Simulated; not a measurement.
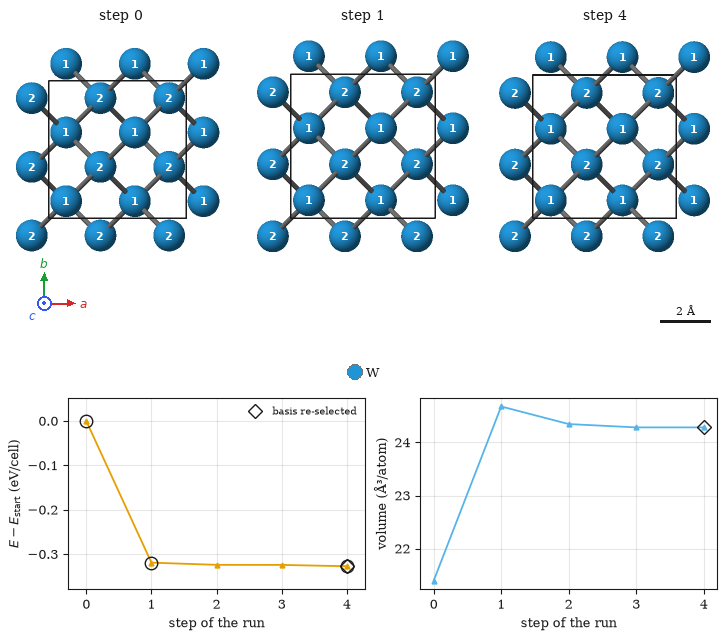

Frames of a relaxation of solid W (a generated structure, set up in Fd-3m), marked on the history of the run. Style: ball-and-stick. Shown: the conventional cell (4 times the calculation's cell), along the c axis. Lengths and directions refer to the drawn axes.

Phase: diamond.

Level of theory: DFT, r2SCAN, plane waves (500 eV) with PAW, scalar-relativistic.

Input
```yaml
crystal:
  lattice:
    - [0.0, 2.7760741367, 2.7760741367]
    - [2.7760741367, 0.0, 2.7760741367]
    - [2.7760741367, 2.7760741367, 0.0]
  atoms:
    - { symbol: W, position: [0.125, 0.125, 0.125] }
    - { symbol: W, position: [0.875, 0.875, 0.875] }
hamiltonian:
  xc: r2scan
  pseudopotentials:
    kind: paw
    paw:
      W: "pseudopotentials/W.paw"
basis:
  ecutwfc: 500
  fft_grid_basis: typed
kpoints:
  mp_grid: { grid: [10, 10, 10], shift: [0, 0, 0] }
magnetization:
  spin_polarized: false
scf:
  occupations: { method: fermi_dirac, width: 0.1 }
relax:
  max_steps: 60
  f_tol: 0.01
  cell: {}
```

Launched with:
```bash
dft run input.yaml --threads 1 --pin off --max-ram 3584MiB --backend cpu --events-out ev --progress --plain --runs-dir out
```

Q: Describe the path.

A: No atom moves by more than 0.005 Å relative to the cell. Cell: a = b = c 5.552 → 5.792 Å (+4.3 %). Volume +13.5 %. Near-neighbour distances that change, for instance: W1–W2 2.404 → 2.508 Å. The space group stays Fd-3m (No. 227). Over 3 accepted moves (4 points after the start) the energy falls by 0.327 eV per cell of the calculation. All forces vanish by symmetry, so only the cell relaxes. Pressure: 19.99 GPa at the start and 0.04 GPa at the end. At 1 point the geometry stayed and the basis and grid were re-selected for the new cell (energy shift of 2.9 meV per cell of the calculation at most each time). Energy changes below include the shifts from bases selected anew. From step 0 to 1: volume +15.3 %, energy −0.319 eV per cell of the calculation. From step 1 to 4: volume −1.6 %, energy −8.1 meV per cell of the calculation.

| step | E − E(0), meV/atom | pressure, GPa | volume, Å³/atom | note |
| --- | --- | --- | --- | --- |
| 0 | 0.00 | 19.99 | 21.394 |  |
| 1 | -159.54 | -1.95 | 24.678 |  |
| 2 | -162.02 | -0.31 | 24.346 |  |
| 3 | -162.11 | 0.01 | 24.283 |  |
| 4 | -163.58 | 0.04 | 24.283 | same geometry, new basis |

Timing: the r2SCAN relaxation behind this (2 atoms in its input) took 25 s (wall time) on one thread of Intel Xeon Platinum 8259CL (Skylake/Cascade Lake). The host was shared with other jobs. The program was a development build.
